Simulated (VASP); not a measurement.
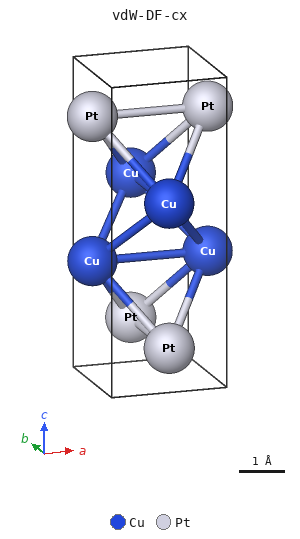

A crystal of CuPt (a generated structure, set up in P4/nmm), relaxed (cell and atoms) with several functionals. The picture shows the result with vdW-DF-cx. The picture is a ball-and-stick view of the cell of the calculation, seen slightly off an axis.

Computed with VASP 6.6.1: VASP PAW PBE potentials, recommended; VASP PAW LDA potentials, recommended (each functional with its own set). Set-up: plane-wave cutoff 600 eV; k-point mesh 7 × 7 × 3; occupations fermi-dirac; smearing width 0.05 eV; no spin polarisation.

```csv
functional,volume (Å³/atom),a (Å),c (Å)
vdW-DF-cx,13.366,2.723,7.213
BLYP,14.766,2.801,7.529
revPBE,14.095,2.758,7.415
PBE,13.845,2.746,7.345
LDA,?,?,?
RPBE,14.201,2.762,7.445
AM05,13.169,2.707,7.188
optB88-vdW,13.885,2.753,7.329
PW91,13.936,2.754,7.347
PBEsol,13.240,2.713,7.193
rev-vdW-DF2,13.602,2.736,7.270
```

Question: Estimate the missing row from the others, and compare with the calculation.

Answer: With LDA the volume is the smallest of the series, below AM05 (13.169). The calculation gives 12.915 Å³/atom (a = 2.700 Å, c = 7.088 Å). In order of volume: LDA < AM05 < PBEsol < vdW-DF-cx < rev-vdW-DF2 < PBE < optB88-vdW < PW91 < revPBE < RPBE < BLYP; the spread is 14.3 %.

Time and hardware: 11 timed runs behind this (inputs of 4 atoms) took 2.8 to 16 min of wall time each (median 4.9 min), on one MPI rank of AMD EPYC 9R45 (Zen 5). Among them: PBE cell relaxation, 2.8 min; RPBE cell relaxation, 4.1 min; optB88-vdW cell relaxation, 8.4 min; rev-vdW-DF2 cell relaxation, 16 min. The times give a sense of scale, and aren't a controlled comparison. The hosts were shared, so the times are rough.
